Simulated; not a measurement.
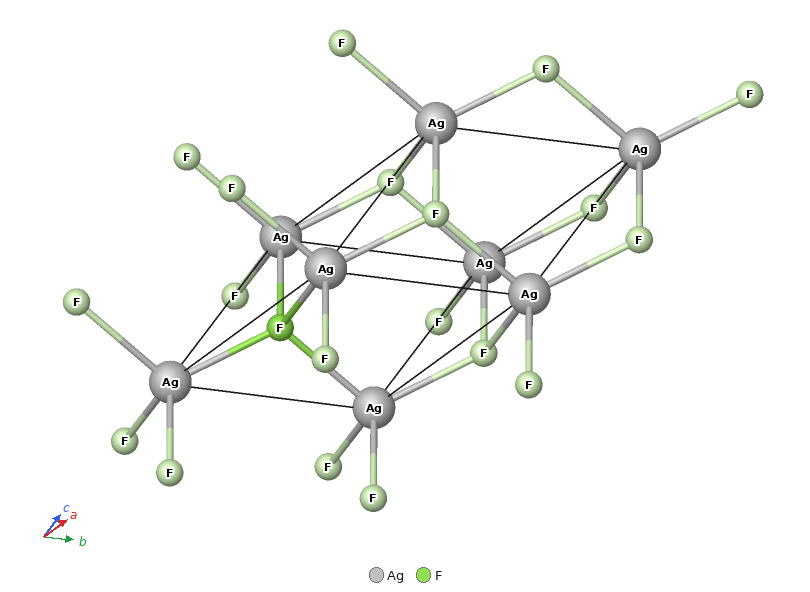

Shown here is a ball-and-stick view of the crystal, taken from a general direction. Thin lines show the simulation cell, with boundary atoms drawn in all their periodic places. Atoms of adjacent cells appear where they bond to atoms in the box, in fainter colours.

Input
```yaml
crystal:
  lattice:
    - [0.1171564067, 2.7407958504, 2.7407958504]
    - [2.7407958504, 0.1171564067, 2.7407958504]
    - [2.7407958504, 2.7407958504, 0.1171564067]
  atoms:
    - { symbol: Ag, position: [0.0080374037, 0.0080374037, 0.0080374037] }
    - { symbol: F, position: [0.2419625963, 0.2419625963, 0.2419625963] }
kpoints:
  mp_grid: { grid: [8, 8, 8] }
  band_path:
    path:
      - [0.0, 0.0, 0.0]
      - [-0.5, -0.5, 0.0]
      - [-0.375, -0.375, 0.25]
      - [-0.375, 0.0, 0.375]
      - [0.0, 0.0, 0.5]
      - [-0.5, -0.25, 0.25]
    npoints: 1
hamiltonian:
  xc: r2scan
scf:
  occupations: { method: fixed }
  n_extra_bands: 4
output:
  forces: true
  stress: true
  eigenvalues: true
```

Run with an electronic-structure code, DFT, r2SCAN, plane waves, PAW and these settings: plane-wave cutoff 500 eV, an 8×8×8 sampling of the Brillouin zone, no spin polarisation.

Question: What is the electronic character?

Answer: A semiconductor at this level, with a gap of 0.52 eV, direct.

Question: What pressure does the calculation give for this cell?

Answer: The computed pressure is -0.8 GPa (stretched: it would shrink).

Origin of the cell: a structure type filled with these elements by a generator (whether the compound takes this form wasn't checked). The cell was then strained or its atoms displaced on purpose. The program was used for an electronic-structure calculation on it.

Run time: the r2SCAN single point behind this (2 atoms in its input) needed 3.3 s on 4 threads (processor not recorded). The program was a development build.
